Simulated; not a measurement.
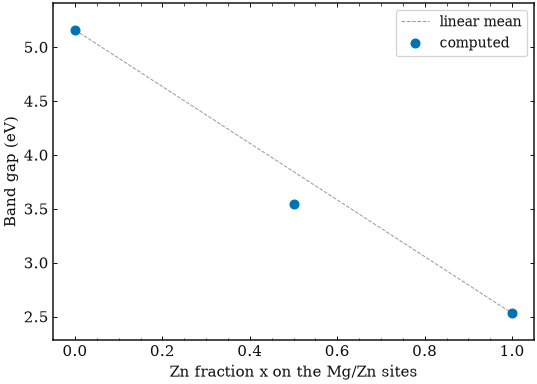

Band gap against composition for ordered alloys between MgO (x = 0) and ZnO (x = 1) on the wurtzite lattice, each cell relaxed with r2SCAN. Gaps are the smallest over the k points computed, and direct or indirect in the zone of each ordered cell. HSE06, built-in PAW set, no spin polarisation, no spin-orbit coupling.

### How large is the bowing?

With b = (linear mean − gap)/[x(1 − x)], the cells give 1.2 eV for MgZnO$_{2}$ (P3m1).

| cell | x | atoms | space group | volume (Å³/atom) | gap (eV) | kind |
| --- | --- | --- | --- | --- | --- | --- |
| MgO | 0.00 | 4 | P6_3mc | 11.79 | 5.16 | direct |
| MgZnO$_{2}$ | 0.50 | 4 | P3m1 | 11.81 | 3.54 | direct |
| ZnO | 1.00 | 4 | P6_3mc | 11.81 | 2.53 | direct |

The end compounds differ by 0.1 % in lattice parameter (cube root of the volume). Small ordered cells aren't random alloys; their gaps depend on the ordering. The PAW data sets were made with another functional. MgZnO$_{2}$ and ZnO: the k mesh is thin for exact exchange. The usual form of MgO is rocksalt. MgZnO$_{2}$: the cell was built by a generator and needn't be a form met in nature.

Run times: 3 timed runs behind this (HSE06 single point; inputs of 4 atoms) took 64 s to 3.3 min of wall time each, on 2 threads of Arm Neoverse V1 (where recorded). Launch command of the longest: `dft run input.yaml --threads 2 --pin off --max-ram 2211MiB --backend cpu --events-out ev --progress --plain --runs-dir out`. Some hosts were shared with other jobs. The program was a development build.
